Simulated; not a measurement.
# HoHg: what the fields show

```xyz
4
Lattice="3.6600 0.0000 0.0000 0.0000 3.6600 0.0000 0.0000 0.0000 7.3200" Properties=species:S:1:pos:R:3 pbc="T T T"
Ho    0.0000    0.0000    0.0000
Hg    1.8300    1.8300    1.8300
Ho    0.0000    0.0000    3.6600
Hg    1.8300    1.8300    5.4900
```

Space group Pm-3m; started from the CsCl prototype; the SCF solution may not be the lowest one; Hubbard U of 6 eV on Ho f only; spin-polarised.

The calculation used an electronic-structure code, DFT LDA+U, scalar-relativistic, plane waves, PAW.

Core electrons are frozen (PAW), and the valence fields are smoothed inside the atomic spheres.

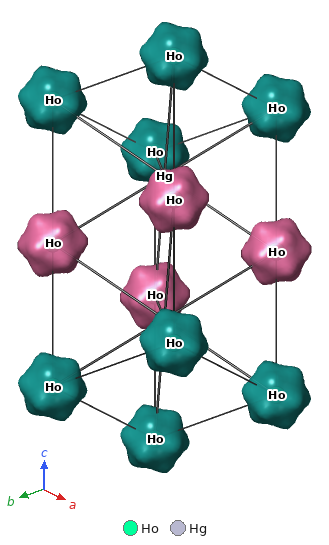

Figure 1. Isosurfaces of the magnetisation density (up minus down) at +0.3 (teal) and −0.3 e/Å³ (pink), seen at an oblique angle. Sticks mark near contacts.

### Where is the spin, and how is it ordered?

The largest spin moments sit on Ho: +3.1 μB and −3.1 μB in one cell of 4 atoms: antiferromagnetic in this solution, which needn't be the ground state, with some nearest magnetic neighbours parallel and some opposed. The cell of the calculation (4 atoms) carries 0.0 μB of net spin moment.

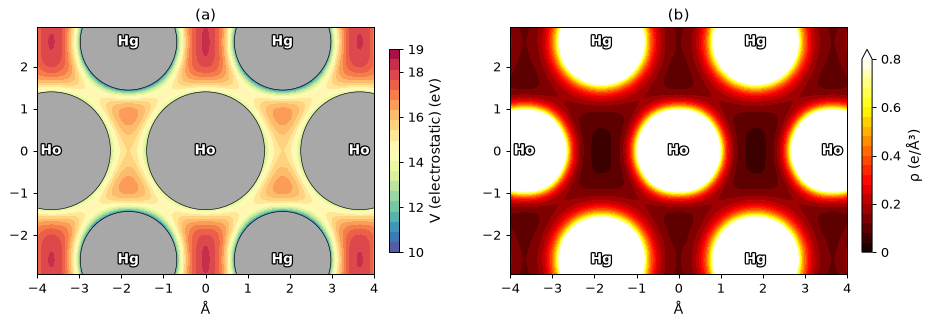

Figure 2. (a) electrostatic potential (local pseudopotential plus Hartree) felt by an electron; (b) valence pseudo-density on the (110) plane of the cell of the magnetic structure. Grey discs cover the atomic cores in the potential map.

### Read the bonding off the picture.

The plane passes through Ho and Hg nuclei. Ho–Hg (3.17 Å): the density is about 0.17 e/Å³ at the midpoint. Between the atoms the lowest density in this plane is 0.07 e/Å³. Outside the cores the potential energy rises away from the atoms and is highest about 1.8 Å from the nearest atoms; its zero is arbitrary.

The LDA+U single point behind this (4 atoms in its input) took 39 s of wall time on 4 threads of Arm Neoverse V1, with a peak memory of 1 GiB. The command was `dft run input.yaml --threads 4 --pin off --max-ram 9216MiB --backend cpu --events-out ev --progress --plain --runs-dir out`. The host was shared, and the program was a development build.
